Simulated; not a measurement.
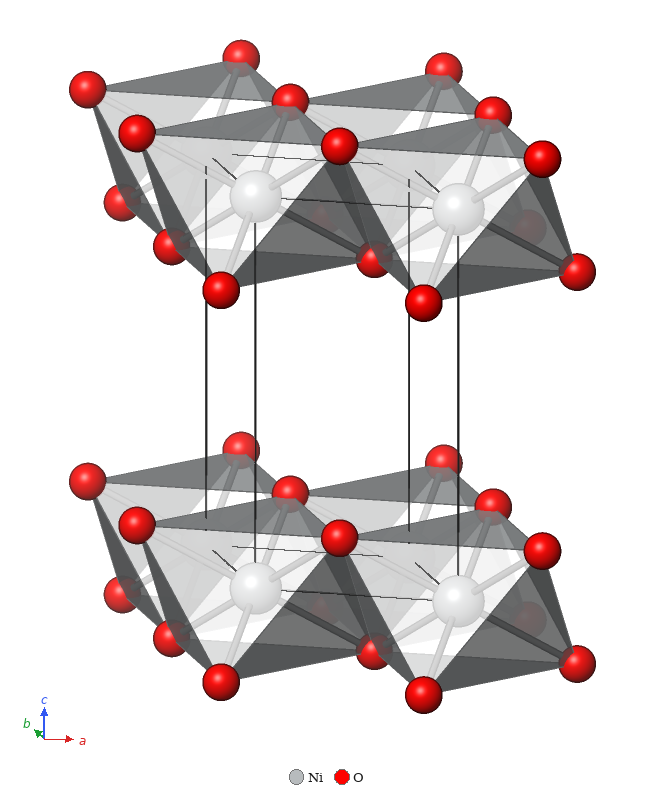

View slightly off an axis, drawn as a polyhedral model. One conventional unit cell is outlined, and atoms on its boundary appear in each equivalent place. A few atoms beyond the faces are included.

NiO₂, cadmium iodide (CdI₂, 1T) type, space group P-3m1 (No. 164), a = 2.821 Å, b = 2.821 Å, c = 5.355 Å, α = 90.00°, β = 90.00°, γ = 120.00°. Origin of the cell: a structure type filled with these elements by a generator (whether the compound takes this form wasn't checked). Earlier steps of the study, as a rule a relaxation of our own, may have changed the cell and positions, so they can lie some per cent off the listed ones. It was the input of a calculation with the program.

This one geometry was computed with an electronic-structure code (DFT, plane waves, PAW) at five levels of theory: LDA, PBEsol, PBE, PBE with spin-orbit coupling and r2SCAN.

Which level gives the highest pressure at this volume, and what does that say about its equilibrium volume?

Highest: PBE (0.0 GPa) and PBE with spin-orbit coupling (0.0 GPa), which points to the largest equilibrium volume. Lowest, with the smallest volume: LDA (-11.4 GPa). Levels within 0.5 GPa of each other can't be told apart.

How does the band gap change with the level of theory?

LDA: a gap of 1.00 eV on the k-mesh; PBEsol: a gap of 1.08 eV on the k-mesh; PBE: a gap of 1.14 eV, indirect; PBE with spin-orbit coupling: a gap of 1.14 eV on the k-mesh; r2SCAN: a gap of 1.58 eV on the k-mesh.

Collect the results in a table.

| level | cutoff (eV) | k-mesh of the run's cell | gap (eV) | pressure (GPa) | absolute moment (μB/atom) |
| --- | --- | --- | --- | --- | --- |
| LDA | 420 | 14×14×6 | 1.00 | -11.4 | 0.00 |
| PBEsol | 420 | 14×14×6 | 1.08 | -6.0 | 0.00 |
| PBE | 420 | 14×14×6 | 1.14 | 0.0 | 0.00 |
| PBE with spin-orbit coupling | 420 | 14×14×6 | 1.14 | 0.0 | 0.00 |
| r2SCAN | 500 | 14×14×6 | 1.58 | -6.8 | 0.00 |

Gaps are taken on the k-mesh, the band path or extra points of each run.

Cost: 5 timed runs behind this (inputs of 3 atoms) needed 5.1 to 56 s of wall time each (median 25 s), on 2 threads of Arm Neoverse V2. For example: PBEsol single point, 5.1 s; LDA single point, 5.8 s; r2SCAN single point, 25 s; PBE single point with spin-orbit coupling, 56 s. Launch command: `dft run input.yaml --threads 2 --pin off --max-ram 2662MiB --backend cpu --events-out ev --progress --plain --runs-dir out`. The times give a sense of scale, and aren't a controlled comparison. The hosts were shared, so the times are rough. The program was a development build.
